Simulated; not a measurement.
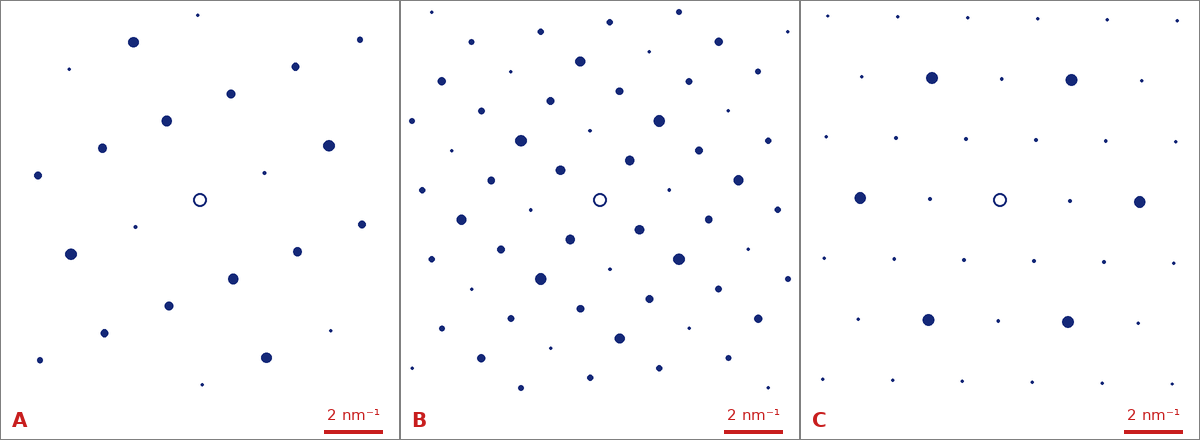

Simulated selected-area electron diffraction patterns (200 kV, kinematic approximation, thin crystal, B = 0.5 Å² for all atoms).

All three come from MoI₃, space group Pm-3m (No. 221), a = 5.780 Å. Structure: the input geometry of an electronic-structure calculation (not necessarily at equilibrium); the starting structure was generated, so it need not be a known form of this composition.

```cif
data_structure
_symmetry_space_group_name_H-M 'Pm-3m'
_symmetry_Int_Tables_number 221
_cell_length_a 5.7800
_cell_length_b 5.7800
_cell_length_c 5.7800
_cell_angle_alpha 90.000
_cell_angle_beta 90.000
_cell_angle_gamma 90.000
_cell_volume 193.10
loop_
_atom_site_label
_atom_site_type_symbol
_atom_site_symmetry_multiplicity
_atom_site_Wyckoff_symbol
_atom_site_fract_x
_atom_site_fract_y
_atom_site_fract_z
_atom_site_occupancy
Mo1 Mo 1 a 0.00000 0.00000 0.00000 1
I1 I 3 d 0.50000 0.00000 0.00000 1
```

### Assign the zone axes [001], [111], [211] to A, B and C.

A is [211]: rectangular net of 0 -1 1 (weak) at d = 4.09 Å and -1 1 1 at d = 3.34 Å, at 90.0°. B is [001]: square net of 1 0 0 at d = 5.78 Å and 0 1 0 at d = 5.78 Å, at 90.0°. C is [111]: hexagonal net of -1 1 0 (weak) at d = 4.09 Å and -1 0 1 (weak) at d = 4.09 Å, at 60.0°.

The PBEsol single point behind this (4 atoms in its input) needed 15 s on 4 threads (processor not recorded). The program was a development build.
